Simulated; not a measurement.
## Run report: MgF2, geometry relaxation (part 1 of 2)

System: MgF2 (P4₂/mnm, 6 atoms in the cell).
Method: DFT, PBE, PAW with the program's default frozen-core files, scalar-relativistic, no spin polarisation.

The structure was built on a prototype by a generator; it need not be a known phase. It belongs to a series of runs on one base structure; here: cell relaxed at zero pressure. Figures and captions count atoms from 1; the log counts them from 0 in places.

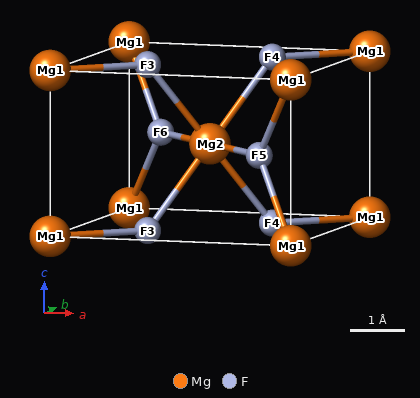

The starting structure (ball-and-stick view of the cell of the calculation, seen slightly off an axis; atoms are numbered from 1 in the order of the input). An atom can appear more than once, as a periodic image.

**Key numbers**

- outcome: converged
- space group (tolerance 0.01 Å): P4₂/mnm (136)
- electrons treated: 48
- free energy: −7091.1105 eV
- Fermi energy: 5.584 eV
- gap on the k-point mesh: 6.84 eV
- pressure: 0.02 GPa
- final volume: 68.25 Å³
- largest force (length of the vector) at the end: under 0.001 eV/Å
- final cell: a = 4.697 Å, b = 4.697 Å, c = 3.093 Å, α = 90.00°, β = 90.00°, γ = 90.00°
- hardware: 2 threads of Intel Xeon @ 2.50GHz (Skylake/Cascade Lake), 189 GiB of memory available, shared host
- wall time: 28 s (CPU time 51 s)
- peak memory: 0.42 GiB

**The input**
```yaml
crystal:
  lattice:
    - [4.6931053341, 0.0, 0.0]
    - [0.0, 4.6931053341, 0.0]
    - [0.0, 0.0, 3.0974495205]
  atoms:
    - { symbol: Mg, position: [0.0, 0.0, 0.0] }
    - { symbol: Mg, position: [0.5, 0.5, 0.5] }
    - { symbol: F, position: [0.305, 0.305, 0.0] }
    - { symbol: F, position: [0.695, 0.695, 0.0] }
    - { symbol: F, position: [0.805, 0.195, 0.5] }
    - { symbol: F, position: [0.195, 0.805, 0.5] }
kpoints:
  mp_grid: { grid: [7, 7, 10] }
scf:
  occupations: { method: fermi_dirac, width: 0.1 }
hamiltonian:
  xc: pbe
  pseudopotentials: { kind: paw }
output:
  forces: true
  stress: true
  write_density: true
  write_potential: true
  elf: true
  volumetric_format: npy
relax:
  f_tol: 0.005
  max_steps: 40
  cell: {}
```

Command:
```bash
dft run input.yaml --threads 2 --pin off --max-ram 5120MiB --backend cpu --events-out ev --progress --plain --runs-dir out
```

**Output**
```
Engine: dft, x86_64-unknown-linux-gnu
Pseudopotentials: kind: paw
Pseudopotential: Mg, paw, valence charge 10, recommended cutoff 420 eV (normal), Mg.paw
Pseudopotential: F, paw, valence charge 7, recommended cutoff 420 eV (normal), F.paw
Functional definition: PBE
  parameter kappa = 0.804
  parameter beta = 0.06672455060314922
  exchange = pbe_x(kappa = kappa, mu = beta*pi^2/3)
  correlation = pbe_c(beta = beta)
Crystal: 6 atoms, lattice volume = 68.222 Å³
Basis set: ecut = 420 eV, 1323 PW (Γ), exchange–correlation on 64×64×48 points (8 copies of the dense FFT grid, shifted against one another)
Bands: 30, of which v1, the nominal top of the filled ones, is band 24 counted from 1 (23 counted from 0)
Symmetry: 16 space group operations
Space group: P42/mnm (ITA 136), of the structure as read, at distance tolerance 4.1e-5 Å
k-points: 60 of 490
Non-local potential: Mg, projectors of the file, l = 0: 3, l = 1: 2, l = 2: 1
Non-local potential: F, projectors of the file, l = 0: 2, l = 1: 2, l = 2: 1
PAW form: soft (Blöchl's): semilocal exchange-correlation on the pseudo side does not see the compensation charge
PAW one-centre angular grid: Mg, 110 points (default); XC on 64 Gauss nodes
PAW one-centre angular grid: F, 110 points (default); XC on 64 Gauss nodes
Initial density: superposition of atomic densities (neutral atoms: chi_scale 0, normalization atom), corrected by the library's trained network
Initial wavefunctions: pseudopotential atomic-orbital guess
Functional: x = pbe(κ = 0.804, μ = 0.2195149727645171), c = pbe(β = 0.06672455060314922)
SCF iter   1: F=—  HF=-7091.108332 eV  |F-HF|=—  |Δ(HF+E_count)|=         —  Δρ=7.01e-4  dr2=2.20e-4  ethr=1.77e-3  ⟨swp⟩=5.6  Hψ=7974  notcnv=0  defer=6
preconditioner: auto → Resta (q_TF=auto, 2.573 Å⁻¹)  ε∞=2.7  [insulator: Δε(μ)=6.839 eV  Ē_g=19.304 eV  σ=0.100 eV  W_gap=1.00  n_scr=18 (ndim 8)  ℏωp=25.4 eV  f_vac=0.104  D(μ)=0.00/eV (n_scr^D=0)  ε∞_Penn≈2.7]
SCF iter   2: F=—  HF=-7091.108324 eV  |F-HF|=—  |Δ(HF+E_count)|=   7.88e-6  Δρ=3.88e-4  dr2=8.53e-5  ethr=4.59e-7  ⟨swp⟩=2.1  Hψ=3724  notcnv=0  defer=11
SCF iter   3: F=—  HF=-7091.108617 eV  |F-HF|=—  |Δ(HF+E_count)|=   2.93e-4  Δρ=1.69e-4  dr2=1.82e-5  ethr=1.78e-7  ⟨swp⟩=2.0  Hψ=3016  notcnv=0  defer=11
SCF iter   4: F=—  HF=-7091.108618 eV  |F-HF|=—  |Δ(HF+E_count)|=   1.05e-6  Δρ=5.74e-5  dr2=1.10e-6  ethr=3.79e-8  ⟨swp⟩=3.0  Hψ=3013  notcnv=0  defer=11
SCF iter   5: F=—  HF=-7091.108619 eV  |F-HF|=—  |Δ(HF+E_count)|=   5.51e-7  Δρ=3.38e-5  dr2=3.87e-7  ethr=2.30e-9  ⟨swp⟩=2.0  Hψ=3058  notcnv=0  defer=11
SCF iter   6: F=-7091.108619 eV  HF=-7091.108619 eV  |F-HF|=2.09e-9  |Δ(HF+E_count)|=   4.92e-7  Δρ=5.68e-6  dr2=9.55e-9  ethr=2.08e-10  ⟨swp⟩=6.0  Hψ=11737  notcnv=0
SCF 1 converged in 6 iterations: F = -7091.108619 eV  dr2 = 9.55e-9
  greatest PAW one-centre occupation: 1.000 electrons in one spin orbital (limit 2), on the Mg atom at site 1 (counted from 0), in its partial waves of l = 0
relax step   1: F+E_penalty+E_count = -7091.10861950 eV  Δ(F+E_penalty+E_count) = +0.000e0 eV  max|allowed force component| = 6.648e-2 eV/Å  Δτ_max = 0.0000 Å  P = +0.190 GPa  Ω = 68.222 Å³  (6 SCF iters, dr2 threshold 1.00e-7 eV, accepted)
Crystal: 6 atoms, lattice volume = 68.271 Å³
Basis set: ecut = 420 eV, 1315 PW (Γ), exchange–correlation on 64×64×48 points (8 copies of the dense FFT grid, shifted against one another)
Initial density: handed on by an earlier stage of this run
Initial wavefunctions: those handed on with the density
iter 1 solved again at ethr=1.32e-7 eV; its pass at ethr=3.10e-3 eV (dr2=6.35e-5 eV) is discarded
SCF iter   1: F=—  HF=-7091.109590 eV  |F-HF|=—  |Δ(HF+E_count)|=         —  Δρ=6.93e-4  dr2=6.07e-5  ethr=1.32e-7  ⟨swp⟩=3.0  Hψ=9349  notcnv=0
preconditioner: auto → Resta (q_TF=auto, 2.573 Å⁻¹)  ε∞=2.7  [insulator: Δε(μ)=6.842 eV  Ē_g=19.305 eV  σ=0.100 eV  W_gap=1.00  n_scr=18 (ndim 8)  ℏωp=25.4 eV  f_vac=0.109  D(μ)=0.00/eV (n_scr^D=0)  ε∞_Penn≈2.7]
SCF iter   2: F=—  HF=-7091.109691 eV  |F-HF|=—  |Δ(HF+E_count)|=   1.01e-4  Δρ=3.68e-4  dr2=1.99e-5  ethr=1.26e-7  ⟨swp⟩=1.0  Hψ=1800  notcnv=0
SCF iter   3: F=—  HF=-7091.109703 eV  |F-HF|=—  |Δ(HF+E_count)|=   1.16e-5  Δρ=5.04e-5  dr2=1.26e-6  ethr=4.15e-8  ⟨swp⟩=3.0  Hψ=3085  notcnv=0
SCF iter   4: F=-7091.109703 eV  HF=-7091.109703 eV  |F-HF|=1.78e-8  |Δ(HF+E_count)|=   5.66e-8  Δρ=1.96e-5  dr2=1.56e-7  ethr=5.75e-10  ⟨swp⟩=8.7  Hψ=11242  notcnv=0
SCF 2 converged in 4 iterations: F = -7091.109703 eV  dr2 = 1.56e-7
relax step   2: F+E_penalty+E_count = -7091.10970254 eV  Δ(F+E_penalty+E_count) = -1.083e-3 eV  max|allowed force component| = 3.498e-2 eV/Å  Δτ_max = 0.0047 Å  P = +0.083 GPa  Ω = 68.271 Å³  energy of the carried Pulay correction = -1.976e-4 eV  (4 SCF iters, dr2 threshold 2.76e-7 eV, accepted)
Crystal: 6 atoms, lattice volume = 68.287 Å³
iter 1 solved again at ethr=6.69e-8 eV; its pass at ethr=3.10e-3 eV (dr2=3.21e-5 eV) is discarded
SCF iter   1: F=—  HF=-7091.110038 eV  |F-HF|=—  |Δ(HF+E_count)|=         —  Δρ=4.14e-4  dr2=3.13e-5  ethr=6.69e-8  ⟨swp⟩=2.3  Hψ=7717  notcnv=0
preconditioner: auto → Resta (q_TF=auto, 2.573 Å⁻¹)  ε∞=2.7  [insulator: Δε(μ)=6.837 eV  Ē_g=19.300 eV  σ=0.100 eV  W_gap=1.00  n_scr=18 (ndim 8)  ℏωp=25.4 eV  f_vac=0.108  D(μ)=0.00/eV (n_scr^D=0)  ε∞_Penn≈2.7]
SCF iter   2: F=—  HF=-7091.110085 eV  |F-HF|=—  |Δ(HF+E_count)|=   4.72e-5  Δρ=2.25e-4  dr2=1.10e-5  ethr=6.51e-8  ⟨swp⟩=1.0  Hψ=1800  notcnv=0
SCF iter   3: F=—  HF=-7091.110087 eV  |F-HF|=—  |Δ(HF+E_count)|=   1.92e-6  Δρ=4.11e-5  dr2=6.55e-7  ethr=2.30e-8  ⟨swp⟩=2.6  Hψ=2747  notcnv=0
SCF iter   4: F=-7091.110087 eV  HF=-7091.110087 eV  |F-HF|=2.50e-8  |Δ(HF+E_count)|=   1.50e-7  Δρ=1.44e-5  dr2=3.78e-8  ethr=4.43e-10  ⟨swp⟩=8.6  Hψ=11489  notcnv=0
SCF 3 converged in 4 iterations: F = -7091.110087 eV  dr2 = 3.78e-8
  greatest PAW one-centre occupation: 1.000 electrons in one spin orbital (limit 2), on the Mg atom at site 0 (counted from 0), in its partial waves of l = 0
relax step   3: F+E_penalty+E_count = -7091.11008692 eV  Δ(F+E_penalty+E_count) = -3.844e-4 eV  max|allowed force component| = 1.146e-2 eV/Å  Δτ_max = 0.0033 Å  P = +0.008 GPa  Ω = 68.287 Å³  energy of the carried Pulay correction = -2.591e-4 eV  (4 SCF iters, dr2 threshold 2.13e-7 eV, accepted)
Crystal: 6 atoms, lattice volume = 68.253 Å³
iter 1 solved again at ethr=2.94e-8 eV; its pass at ethr=3.10e-3 eV (dr2=1.41e-5 eV) is discarded
SCF iter   1: F=—  HF=-7091.110307 eV  |F-HF|=—  |Δ(HF+E_count)|=         —  Δρ=2.26e-4  dr2=1.67e-5  ethr=2.94e-8  ⟨swp⟩=3.0  Hψ=9085  notcnv=0
preconditioner: auto → Resta (q_TF=auto, 2.573 Å⁻¹)  ε∞=2.7  [insulator: Δε(μ)=6.835 eV  Ē_g=19.300 eV  σ=0.100 eV  W_gap=1.00  n_scr=18 (ndim 8)  ℏωp=25.4 eV  f_vac=0.106  D(μ)=0.00/eV (n_scr^D=0)  ε∞_Penn≈2.7]
SCF iter   2: F=—  HF=-7091.110334 eV  |F-HF|=—  |Δ(HF+E_count)|=   2.65e-5  Δρ=1.28e-4  dr2=5.75e-6  ethr=2.94e-8  ⟨swp⟩=1.0  Hψ=1800  notcnv=0
SCF iter   3: F=—  HF=-7091.110334 eV  |F-HF|=—  |Δ(HF+E_count)|=   6.31e-7  Δρ=2.02e-5  dr2=1.35e-7  ethr=1.20e-8  ⟨swp⟩=2.9  Hψ=3329  notcnv=0
SCF iter   4: F=-7091.110334 eV  HF=-7091.110334 eV  |F-HF|=1.10e-8  |Δ(HF+E_count)|=   1.09e-8  Δρ=6.36e-6  dr2=9.26e-9  ethr=1.60e-10  ⟨swp⟩=8.0  Hψ=10551  notcnv=0
SCF 4 converged in 4 iterations: F = -7091.110334 eV  dr2 = 9.26e-9
relax step   4: F+E_penalty+E_count = -7091.11033416 eV  Δ(F+E_penalty+E_count) = -2.472e-4 eV  max|allowed force component| = 5.983e-5 eV/Å  Δτ_max = 0.0015 Å  P = +0.018 GPa  Ω = 68.253 Å³  energy of the carried Pulay correction = -1.251e-4 eV  (4 SCF iters, dr2 threshold 7.66e-8 eV, accepted)
Initial wavefunctions: pseudopotential atomic-orbital guess (no wavefunctions were taken with the density)
iter 1 solved again at ethr=1.05e-8 eV; its pass at ethr=3.10e-3 eV (dr2=5.04e-6 eV) is discarded
SCF iter   1: F=—  HF=-7091.110512 eV  |F-HF|=—  |Δ(HF+E_count)|=         —  Δρ=1.93e-5  dr2=3.63e-8  ethr=1.05e-8  ⟨swp⟩=3.4  Hψ=13304  notcnv=0
preconditioner: auto → Resta (q_TF=auto, 2.573 Å⁻¹)  ε∞=2.7  [insulator: Δε(μ)=6.836 eV  Ē_g=19.300 eV  σ=0.100 eV  W_gap=1.00  n_scr=18 (ndim 8)  ℏωp=25.4 eV  f_vac=0.106  D(μ)=0.00/eV (n_scr^D=0)  ε∞_Penn≈2.7]
SCF iter   2: F=—  HF=-7091.110539 eV  |F-HF|=—  |Δ(HF+E_count)|=   2.70e-5  Δρ=8.84e-6  dr2=6.74e-9  ethr=7.57e-11  ⟨swp⟩=2.6  Hψ=3320  notcnv=0
SCF iter   3: F=—  HF=-7091.110539 eV  |F-HF|=—  |Δ(HF+E_count)|=   2.78e-7  Δρ=2.28e-6  dr2=7.16e-10  ethr=1.40e-11  ⟨swp⟩=2.4  Hψ=3016  notcnv=0
SCF iter   4: F=—  HF=-7091.110539 eV  |F-HF|=—  |Δ(HF+E_count)|=   1.61e-8  Δρ=5.11e-7  dr2=9.78e-11  ethr=1.49e-12  ⟨swp⟩=2.0  Hψ=2552  notcnv=0
SCF iter   5: F=-7091.110539 eV  HF=-7091.110539 eV  |F-HF|=7.00e-11  |Δ(HF+E_count)|=  8.19e-11  Δρ=2.25e-7  dr2=1.99e-11  ethr=1.00e-12  ⟨swp⟩=6.3  Hψ=7905  notcnv=0
SCF 5 converged in 5 iterations: F = -7091.110539 eV  dr2 = 1.99e-11
relax step   5: F+E_penalty+E_count = -7091.11053898 eV  Δ(F+E_penalty+E_count) = -2.048e-4 eV  max|allowed force component| = 6.172e-5 eV/Å  Δτ_max = 0.0000 Å  P = +0.023 GPa  Ω = 68.253 Å³  stress off target by 3.43e-2 GPa  SCF on the basis re-selected at this cell (its energy is not comparable with the rows above)  (5 SCF iters)
```

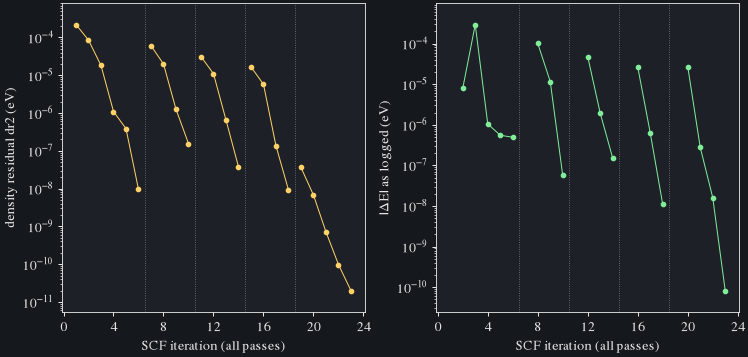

Convergence of the self-consistent field: density residual dr2 and size of the energy change against the SCF iteration. The dotted lines part the SCF passes of the relaxation: geometry steps, rejected trials and re-solves on a re-selected basis. The 5 passes take 4 to 6 iterations each, 23 in all.

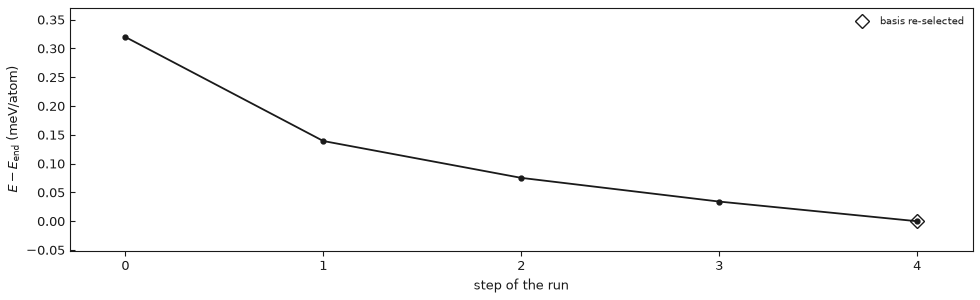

Progress of the relaxation, step by step (the first geometry is step 0 here and step 1 in the log). The largest moves relative to the cell, 0.009 Å, are those of F3, F4, F5 and F6. Mg stays in place. Among the contacts that change: Mg1–F3 2.024 → 2.017 Å. The space group stays P4_2/mnm (No. 136). Over 3 geometry steps the energy falls by 0.3 meV per atom. Largest force component: 0.066 eV/Å at the start, under 0.0001 eV/Å at the end. The pressure goes from 0.19 to 0.02 GPa. A last SCF at the same geometry on a re-selected plane-wave basis shifts the energy by next to nothing (0.0 meV per atom). (Atoms are counted from 1 in the order of the input.)
